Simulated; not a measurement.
LaVO$_{3}$

```xyz
5
Lattice="3.9144 0.0000 0.0000 0.0000 3.9144 0.0000 0.0000 0.0000 3.9144" Properties=species:S:1:pos:R:3 pbc="T T T"
La    0.0000    0.0000    0.0000
V     1.9572    1.9572    1.9572
O     0.0000    1.9572    1.9572
O     1.9572    1.9572    0.0000
O     1.9572    0.0000    1.9572
```

Space group Pm-3m; a generated structure, not necessarily the stable one; built by placing these elements on a known structure type; the SCF solution may not be the lowest one; spin-polarised.

These are results of DFT PBE, scalar-relativistic, plane waves, PAW, not measurements.

In a PAW calculation such maps are meaningful between the atoms, not at the nuclei.

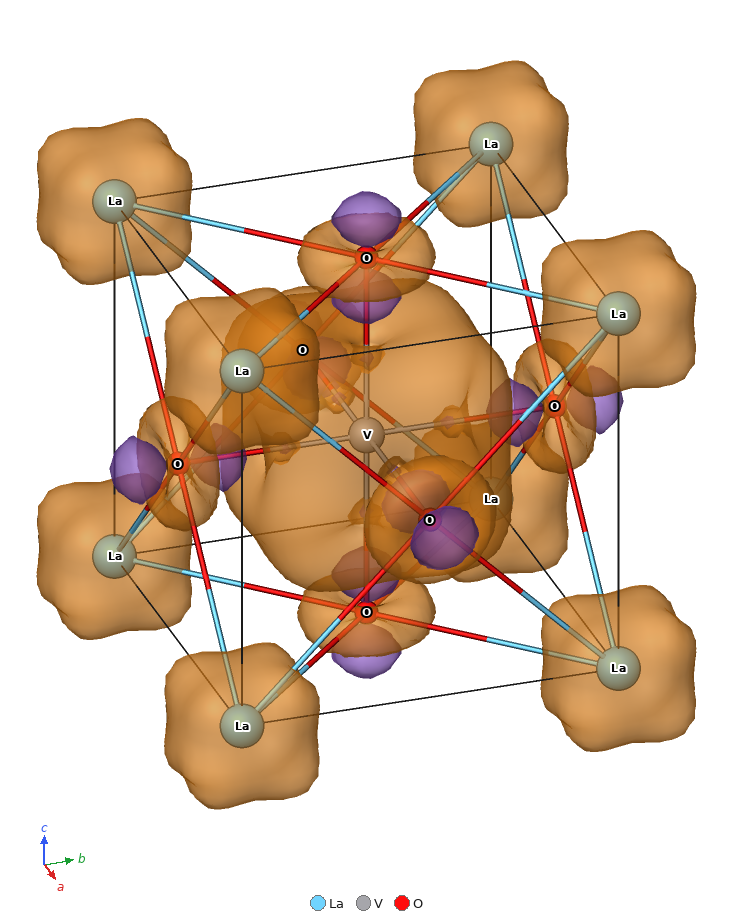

Figure 1. Isosurfaces of the spin density at +0.01 (orange) and −0.01 e/Å³ (purple), seen at an oblique angle. Sticks mark near contacts.

**Where is the spin, and how is it ordered?**

The spin density sits on V: +1.3 μB in one cell of 5 atoms, with smaller moments on other sites: La (up to +0.09 μB): parallel moments, as they must be, since the calculation's own cell holds one magnetic site. The cell of the calculation (5 atoms) carries 1.9 μB of net spin moment.

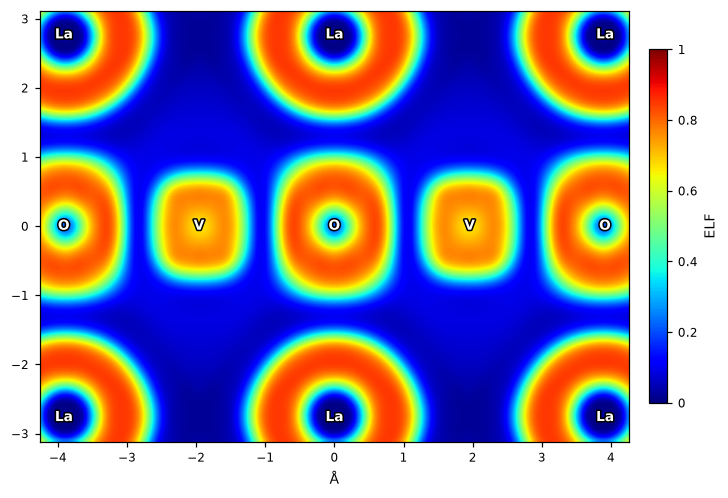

Figure 2. Electron localisation function on the (11̄0) plane of the conventional cell.

**What do the fields say about this system?**

Atoms in the plane: La, V and O.
V–O (1.96 Å): the ELF peaks at about 0.85 in the valence shell of O, 0.6 Å from its nucleus, and is about 0.15 at the midpoint; no localised pair shows between them.
La–O (2.77 Å): the ELF is about 0.10 at the midpoint: no localised pair shows between them.
The features right at La and V lie inside the PAW spheres, where the map follows smoothed inner orbitals and isn't to be read closely.

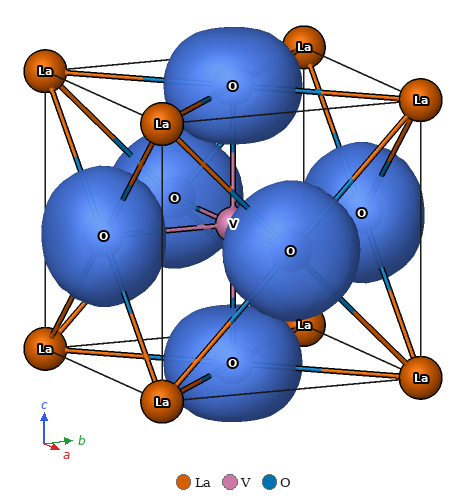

Figure 3. Isosurface of the electron localisation function at 0.6 (blue), seen at an oblique angle. Only the valence region is drawn (cores and ρ < 0.01 e/Å³ removed). Sticks mark near contacts.

**Identify the bonds, lone pairs and shells in this picture.**

The ELF exceeds this value in three regions wrapped around O (the valence shell of each), counted in one cell of 5 atoms. Any copies at cell faces, edges or corners count once.

The PBE cell relaxation behind this (5 atoms in its input) took 17 s on 8 threads of Arm Neoverse V2, with a peak memory of 0.67 GiB. Launch command: `dft run input.yaml --threads 8 --pin off --max-ram 14336MiB --backend cpu --events-out ev --progress --plain --runs-dir out`. The host was shared, so the time is rough. The program was a development build.
